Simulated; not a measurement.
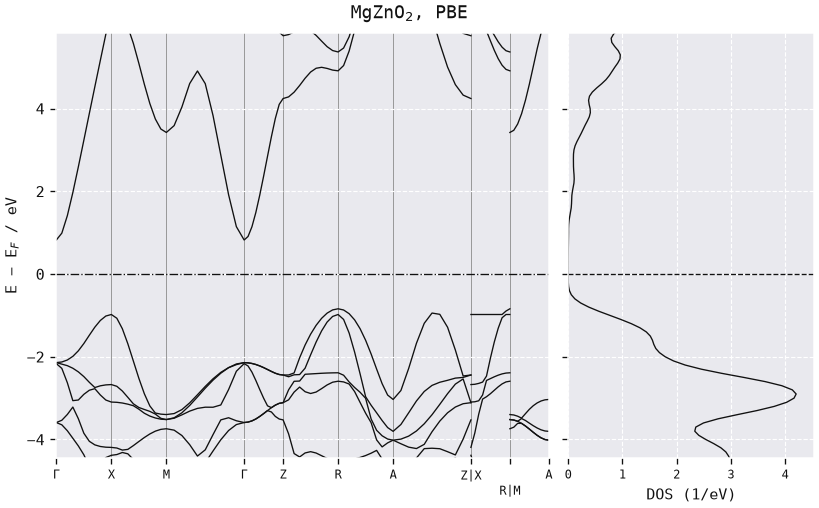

Band structure and density of states. Energies are counted from the Fermi level. The DOS curve is built from the levels of the k mesh with Gaussians 0.55 eV wide, which also blur the band edges; ripples of that width can come from the mesh.

System: MgZnO2 (ordered alloy on rocksalt lattice), space group P4/mmm, 4 atoms in the cell, relaxed with r2SCAN.

```cif
data_structure
_symmetry_space_group_name_H-M 'P4/mmm'
_symmetry_Int_Tables_number 123
_cell_length_a 2.9993
_cell_length_b 2.9993
_cell_length_c 4.2340
_cell_angle_alpha 90.000
_cell_angle_beta 90.000
_cell_angle_gamma 90.000
_cell_volume 38.09
loop_
_atom_site_label
_atom_site_type_symbol
_atom_site_symmetry_multiplicity
_atom_site_Wyckoff_symbol
_atom_site_fract_x
_atom_site_fract_y
_atom_site_fract_z
_atom_site_occupancy
Mg1 Mg 1 a 0.00000 0.00000 0.00000 1
O1 O 1 b 0.00000 0.00000 0.50000 1
Zn1 Zn 1 d 0.50000 0.50000 0.50000 1
O2 O 1 c 0.50000 0.50000 0.00000 1
```

Level of theory: PBE, built-in PAW set, no spin polarisation, no spin-orbit coupling, 8×8×6 k mesh, 420 eV cutoff, Fermi-Dirac smearing of 0.02 eV.

Q: What does the band structure say about the gap?

A: The bands leave a gap. The gap along this path is 1.66 eV and indirect, from the valence-band top at R to the conduction-band bottom at Γ; the smallest direct gap is 2.96 eV, at Γ.

Q: Where is the tallest peak of the filled states in the window?

A: Within the window shown, the tallest peak of the filled states lies 2.1 eV under the valence-band top, at about 4.2 states per eV and cell.

Q: How many bands meet at the valence-band top?

A: The top valence level at R is a single band, not degenerate (spin aside). The next level lies only 0.14 eV lower.

LDA, GGA and most meta-GGA functionals understate gaps. The cell is at 7 GPa in this functional. The cell was built by a generator and needn't be a form met in nature.

Time and hardware: the PBE band structure behind this (4 atoms in its input) took 3.3 s of wall time on 2 threads of Arm Neoverse V1. Command: `dft run input.yaml --threads 2 --pin off --max-ram 2211MiB --backend cpu --events-out ev --progress --plain --runs-dir out`. The host was shared, and the program was a development build.
